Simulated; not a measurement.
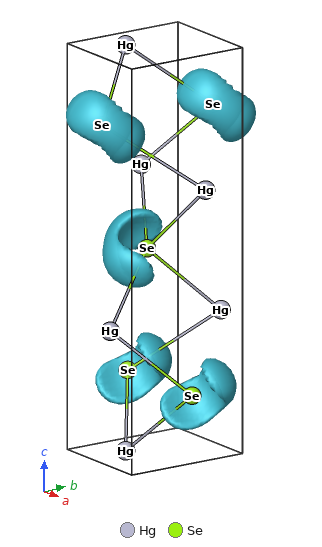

The picture shows: HgSe. Isosurface of the electron localisation function at 0.8 (cyan), seen slightly off an axis. Core shells and regions of very low density are left out. Sticks mark near contacts.

Space group P3₁21; computed pressure about 2 GPa in this cell.

The calculation used DFT PBE+D3(BJ), scalar-relativistic, plane waves, PAW.

In a PAW calculation such maps are meaningful between the atoms, not at the nuclei.

Input file:

```
crystal:
  lattice:
    - [4.1717953009, 0.0, 0.0]
    - [-2.0858976505, 3.61288071, 0.0]
    - [0.0, 0.0, 9.6657437566]
  atoms:
    - { symbol: Hg, position: [0.6703054887, 0.0, 0.3333333333] }
    - { symbol: Hg, position: [0.0, 0.6703054887, 0.6666666667] }
    - { symbol: Hg, position: [0.3296945113, 0.3296945113, 0.0] }
    - { symbol: Se, position: [0.5455608066, 0.0, 0.8333333333] }
    - { symbol: Se, position: [0.0, 0.5455608066, 0.1666666667] }
    - { symbol: Se, position: [0.4544391934, 0.4544391934, 0.5] }
basis:
  ecutwfc: 420
kpoints:
  mp_grid: { grid: [9, 9, 4] }
hamiltonian:
  xc: pbe
  dispersion: d3bj
scf:
  occupations: { method: fixed }
output:
  forces: true
  stress: true
  eigenvalues: true
  write_density: true
  write_potential: true
  elf: true
  volumetric_format: npy
relax:
  adjacent_minimum: "off"
  f_tol: 0.002
  max_steps: 60
  cell: { stress_tol: 0.02, p_target: 2.25 }
```

Command:

```sh
dft run input.yaml --threads 4 --pin off --max-ram 10240MiB --backend cpu --events-out ev --progress --plain --runs-dir out
```

Below, planes, directions and counts refer to the conventional cell (a = 4.17 Å, b = 4.17 Å, c = 9.67 Å, α = 90.00°, β = 90.00°, γ = 120.00°).

The fields are those of the relaxed geometry.

Where are the electrons localised?

The ELF exceeds this value in three regions wrapped around Se (the valence shell of each), counted in one cell of 6 atoms. Any copies at cell faces, edges or corners count once.

Values along the shortest contacts:
Hg–Se (2.56 Å): the ELF is about 0.40 at the midpoint and 0.25 at its lowest between the atoms. Hg–Se (2.94 Å): the ELF is about 0.25 at the midpoint.

Does the calculation give a band gap?

It is gapped, with a Kohn–Sham gap of 0.56 eV on the k-point mesh (the band edges may lie off the mesh, which would make the gap smaller).

Cost: the PBE+D3(BJ) cell relaxation behind this (6 atoms in its input) took 58 s of wall time on 4 threads of Arm Neoverse V2, with a peak memory of 0.7 GiB. The host was shared, and the program was a development build.
